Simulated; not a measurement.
Ru (P6/mmm, No. 191): the geometry relaxed with DFT, r2SCAN, plane waves (500 eV) with PAW, scalar-relativistic; the starting structure was generated, so it need not be a known form of this composition.

```
Ru
1.0
     4.23978    0.00000    0.00000
    -2.11989    3.67176    0.00000
     0.00000    0.00000    2.66517
Ru
3
Direct
  0.00000 0.00000 0.00000
  0.33333 0.66667 0.50000
  0.66667 0.33333 0.50000
```

### What will a HAADF-like image along [101] show? Simulated incoherent Z contrast: every atom adds Z^1.7 spread by a probe of 0.78 Å full width; channelling and multiple scattering are left out. The probe carries 15 % of its weight in a tail 2.5 times as wide. The display is stretched by a gamma of 0.65; percentages refer to the linear signal.

The columns repeat on a centred rectangular net of 2.26 × 7.34 Å (plane group c2mm). All columns are alike (Ru). The shortest distance between visible columns is 1.22 Å in projection. Along the beam the structure repeats every 5.01 Å (by the cell; the image doesn't show it).

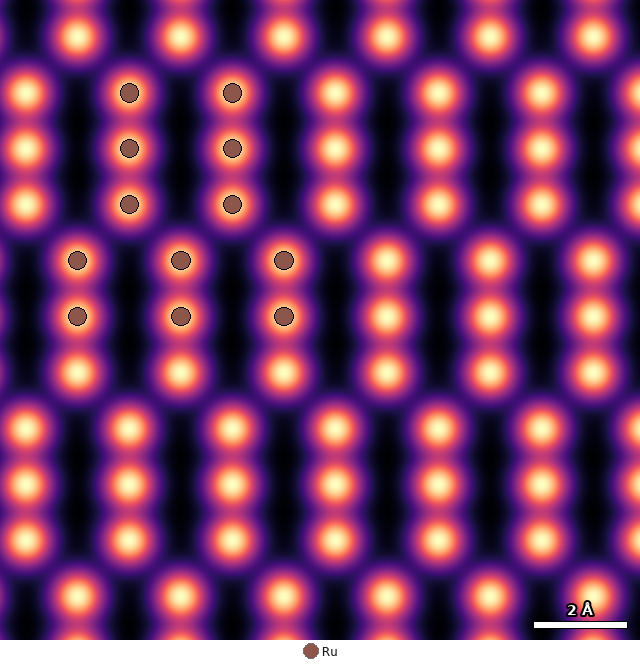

The simulated image, with the columns of the model marked in one corner.

Cost: the r2SCAN relaxation behind this (3 atoms in its input) needed 91 s of wall time on one thread of Intel Xeon Platinum 8259CL (Skylake/Cascade Lake). Launch command: `dft run input.yaml --threads 1 --pin off --max-ram 3584MiB --backend cpu --events-out ev --progress --plain --runs-dir out`. The host was shared with other jobs. The program was a development build.
